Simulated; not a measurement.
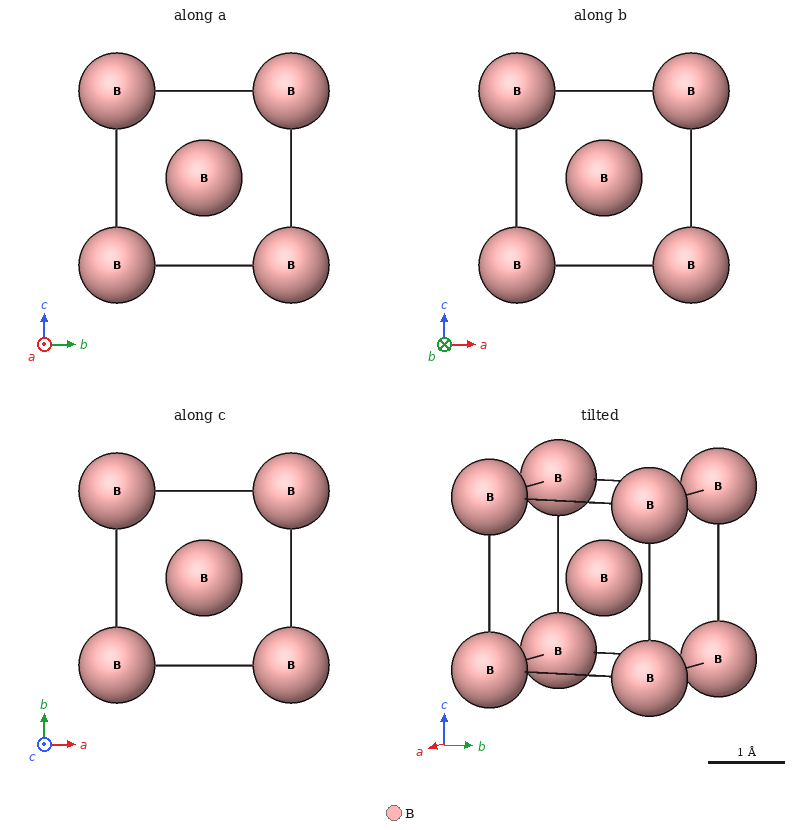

The figure gives a spheres-only picture of the atoms, viewed along the a axis, along the b axis, along the c axis and slightly off an axis. The wireframe shows the conventional unit cell.

Lattice parameters: a = 2.308 Å, b = 2.308 Å, c = 2.308 Å, α = 90.00°, β = 90.00°, γ = 90.00°. Put a along x and b in the xy plane.

Write down what is shown as a POSCAR file.

Answer.
```
B
1.0
     2.308    0.000    0.000
     0.000    2.308    0.000
     0.000    0.000    2.308
B
2
Direct
  0.0000 0.0000 0.0000
  0.5000 0.5000 0.5000
```

The starting point was a structure type filled with this element by a generator (whether the element takes this form wasn't checked). It is drawn as it came out of a relaxation with DFT, PBE, PAW with the program's default frozen-core files, scalar-relativistic.

Timing: the run behind this needed 7.4 s on one thread of AMD EPYC 7R43 (Zen 3). The host was shared with other jobs. The program was a development build.
